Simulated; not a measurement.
**Er: density, localisation and related maps**

Input

```
crystal:
  lattice:
    - [3.3614414223, 0.0, 0.0]
    - [0.0, 3.3614414223, 0.0]
    - [0.0, 0.0, 5.032156044]
  atoms:
    - { symbol: Er, position: [0.0, 0.0, 0.0], spin: 2.417 }
    - { symbol: Er, position: [0.5, 0.5, 0.5], spin: -2.417 }
hamiltonian:
  xc: lda
  pseudopotentials:
    kind: paw
    paw:
      Er: "pseudopotentials/Er.paw"
basis:
  ecutwfc: 420
  fft_grid_basis: typed
kpoints:
  mp_grid: { grid: [12, 12, 8], shift: [0, 0, 0] }
magnetization:
  spin_polarized: true
scf:
  occupations: { method: fermi_dirac, width: 0.05 }
output:
  write_density: true
  write_potential: true
  elf: true
  volumetric_format: npy
```

Command:

```sh
dft run input.yaml --threads 4 --pin off --max-ram 8192MiB --backend cpu --events-out ev --progress --plain --runs-dir out
```

Below, planes, directions and counts refer to the cell of the magnetic structure (a = 3.36 Å, b = 3.36 Å, c = 5.03 Å, α = 90.00°, β = 90.00°, γ = 90.00°).

Space group I4/mmm (the run itself found P4/mmm); set up as Er, fcc; a generated structure, not necessarily the stable one; the SCF solution may not be the lowest one; no Hubbard U on the f states and no spin–orbit coupling; the program warned that a lower state may break the symmetry and another magnetic order may lie lower; spin-polarised.

These are results of DFT, LDA (PW92), plane waves (420 eV) with PAW, scalar-relativistic, not measurements.

In a PAW calculation such maps are meaningful between the atoms, not at the nuclei.

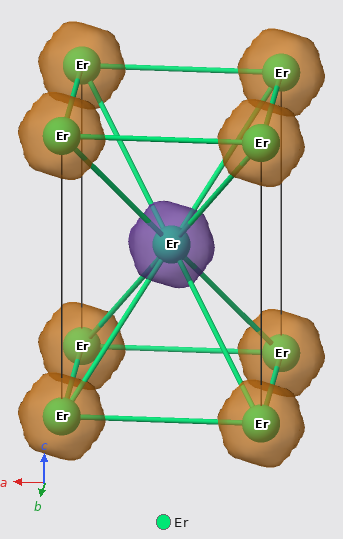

Figure 1. Isosurfaces of the magnetisation density (up minus down) at +0.3 (orange) and −0.3 e/Å³ (purple), seen at an oblique angle. Sticks mark near contacts.

Which atoms carry the moments, and with what signs?

Answer. The largest spin moments sit on Er: +2.4 μB and −2.4 μB in one cell of 2 atoms: antiferromagnetic in this solution, which needn't be the ground state, with some nearest magnetic neighbours parallel and some opposed. The cell of the calculation (2 atoms) carries 0.0 μB of net spin moment.

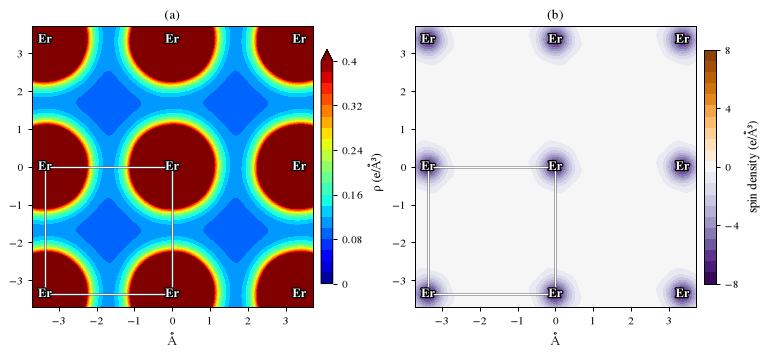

Figure 2. (a) valence pseudo-density; (b) spin density on the (001) plane of the cell of the magnetic structure.

Describe what can be read from this map.

Answer. The plane passes through Er nuclei. Er–Er (3.36 Å): ρ at the midpoint is about 0.11 e/Å³. Between the atoms the lowest density in this plane is 0.09 e/Å³.

Cost: the run behind this (2 atoms in its input) needed 4.2 min (wall time) on 4 threads of AMD EPYC (Zen 3), with a peak memory of 0.81 GiB. The host was shared, and the program was a development build.
